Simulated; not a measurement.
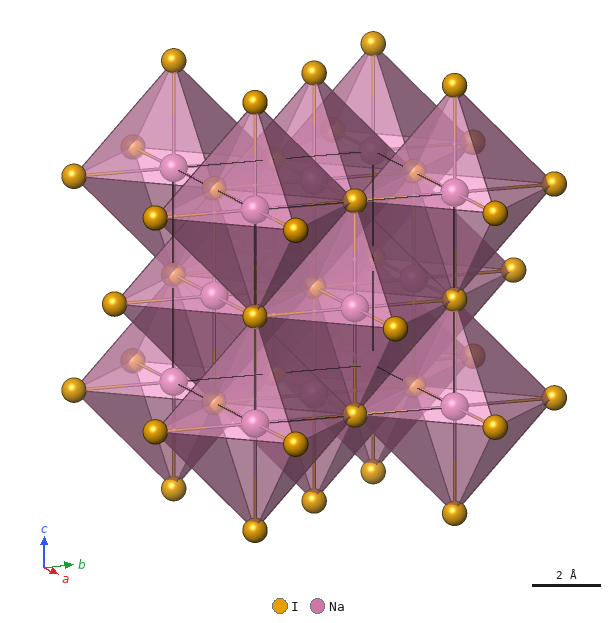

Polyhedral representation of a periodic structure, projected from a general direction. Atoms at the boundary of the drawn cell (a repeat of the simulation cell) (the box) are drawn once for each face, edge or corner they touch. Some atoms of the next cells are drawn as well.

NaI, a = 6.39 Å, b = 6.39 Å, c = 6.49 Å, α = 90.00°, β = 90.00°, γ = 90.00°.

Setup: G0W0 on PBE, plane waves, PAW; a 420 eV plane-wave basis, k-points about 0.42 Å⁻¹ apart, no spin polarisation.

**Classify it as metallic or gapped, with the value.**

An insulator with a GW gap of 5.67 eV on the k-mesh; by the Kohn–Sham levels that the GW step starts from, with a gap of 3.69 eV, direct.

The structure was taken from a structure type filled with these elements by a generator (whether the compound takes this form wasn't checked). Earlier steps of the study may have refined or changed the cell and positions. A calculation with the program used it as input.

Run time: the run behind this (2 atoms in its input) took 90 s (wall time) on 2 threads of Arm Neoverse V2. Launch command: `dft run input.yaml --threads 2 --pin off --max-ram 2211MiB --backend cpu --events-out ev --progress --plain --runs-dir out`. The host was shared, and the program was a development build.
